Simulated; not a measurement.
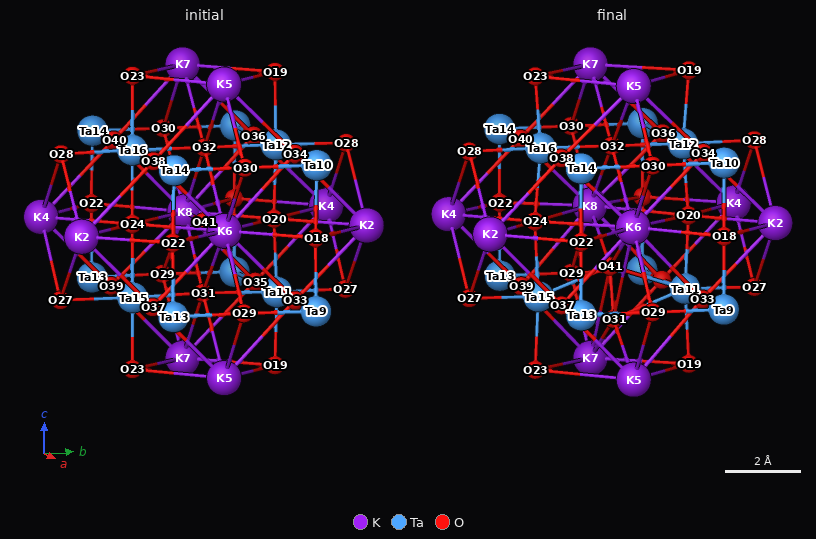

The structure of a defect cell of composition K8Ta8O25 (cell charge +1) before (left) and after (right) a relaxation, at one scale.

The picture is a ball-and-stick view of the atoms within 5.8 Å of the atom that moves most (axes of the cell of the calculation, reduced to other axes (origin shifted)), seen slightly off an axis. Lengths and directions refer to the drawn axes.

Theory: DFT, PBEsol, PAW, plane waves.

Input file:
```yaml
crystal:
  lattice:
    - [7.970878, 0.000000, 0.000000]
    - [0.000000, 7.970878, 0.000000]
    - [0.000000, 0.000000, 7.970878]
  atoms:
    - { symbol: K, position: [0.998620, 0.997675, 0.002352] }
    - { symbol: K, position: [0.001406, 0.003474, 0.499159] }
    - { symbol: K, position: [0.003297, 0.504180, 0.995984] }
    - { symbol: K, position: [0.998451, 0.495801, 0.498289] }
    - { symbol: K, position: [0.499744, 0.996578, 0.997479] }
    - { symbol: K, position: [0.499198, 0.001377, 0.499541], spin: 0.143 }
    - { symbol: K, position: [0.502998, 0.499277, 0.998954] }
    - { symbol: K, position: [0.498069, 0.504921, 0.498128], spin: 0.143 }
    - { symbol: Ta, position: [0.250843, 0.254235, 0.249798] }
    - { symbol: Ta, position: [0.247940, 0.252735, 0.747485] }
    - { symbol: Ta, position: [0.244287, 0.750672, 0.247676] }
    - { symbol: Ta, position: [0.247695, 0.750031, 0.749674] }
    - { symbol: Ta, position: [0.749852, 0.249280, 0.249408] }
    - { symbol: Ta, position: [0.748675, 0.252985, 0.749304] }
    - { symbol: Ta, position: [0.750196, 0.748913, 0.247995] }
    - { symbol: Ta, position: [0.751652, 0.751455, 0.750973] }
    - { symbol: O, position: [0.246069, 0.250131, 0.998601] }
    - { symbol: O, position: [0.251842, 0.251290, 0.499568] }
    - { symbol: O, position: [0.251090, 0.751388, 0.998246] }
    - { symbol: O, position: [0.253986, 0.747849, 0.497348], spin: 0.143 }
    - { symbol: O, position: [0.752150, 0.255382, 0.998131] }
    - { symbol: O, position: [0.751600, 0.247400, 0.501504] }
    - { symbol: O, position: [0.750494, 0.748842, 0.003732] }
    - { symbol: O, position: [0.750933, 0.748649, 0.498315], spin: 0.143 }
    - { symbol: O, position: [0.000921, 0.250019, 0.247734] }
    - { symbol: O, position: [0.999142, 0.248691, 0.748213] }
    - { symbol: O, position: [0.002349, 0.745335, 0.248229] }
    - { symbol: O, position: [0.001326, 0.750456, 0.746398] }
    - { symbol: O, position: [0.502594, 0.249120, 0.251919] }
    - { symbol: O, position: [0.499563, 0.249099, 0.747858] }
    - { symbol: O, position: [0.502285, 0.745056, 0.253806], spin: 0.143 }
    - { symbol: O, position: [0.497007, 0.745517, 0.749134], spin: 0.143 }
    - { symbol: O, position: [0.250920, 0.998399, 0.253316] }
    - { symbol: O, position: [0.253141, 0.000508, 0.752721] }
    - { symbol: O, position: [0.248881, 0.501198, 0.249738] }
    - { symbol: O, position: [0.255109, 0.501297, 0.747398] }
    - { symbol: O, position: [0.750798, 0.998149, 0.248729] }
    - { symbol: O, position: [0.748723, 0.001056, 0.746087] }
    - { symbol: O, position: [0.753943, 0.495469, 0.254116] }
    - { symbol: O, position: [0.745592, 0.500243, 0.750241] }
    - { symbol: O, position: [0.500692, 0.747915, 0.495783], spin: 0.143 }
  symmetry: { detect: false }
kpoints:
  mp_grid: { grid: [1, 1, 1], shift: [0.25, 0.25, 0.25] }
hamiltonian:
  xc: pbesol
total_charge: 1
magnetization:
  spin_polarized: true
scf:
  occupations: { method: fermi_dirac, width: 0.01 }
relax:
  f_tol: 0.03
  max_steps: 80
  escape_saddle: false
  adjacent_minimum: "off"
output:
  forces: true
  eigenvalues: true
  populations: true
  charged_corrections: { epsilon: 200 }
```

Command:
```bash
dft run in.yaml --threads 7 --pin off --max-ram 13300MiB --runs-dir r --events-out ev --progress --plain
```

### Summarise the run.

Over 25 geometry steps the energy falls by 4.274 eV per cell of the calculation. Largest force component: 7.5 eV/Å at the start, 0.026 eV/Å at the end. The largest move is that of O41, 1.21 Å along −c. Largest moves by element: O 1.21 Å, K 0.22 Å, Ta 0.09 Å. The lattice vectors keep their values. Near-neighbour distances that change, for instance: K7–O41 4.428 → 3.432 Å, K8–O31 2.731 → 3.541 Å, Ta11–O41 2.844 → 2.189 Å, Ta15–O41 2.803 → 2.150 Å. New near contacts form: Ta11–O41 (2.84 → 2.19 Å), Ta15–O41 (2.80 → 2.15 Å). Among the angles between lasting bonds that change: K6–O41–K8 178.3° → 114.4°, Ta11–O31–Ta15 176.6° → 141.7°, O20–Ta11–O31 86.4° → 112.8°.

Limits of the set-up: the periodic images lie only 8.0 Å apart, so the values are limited by the cell's size; the cell is charged, on a uniform background, and energies carry no finite-size correction.

Cost: the run behind this (41 atoms in its input, 3 SCF iterations) took 3.4 min on 7 threads of Arm Neoverse V2. The host was shared, so the time is rough. The program was a development build.
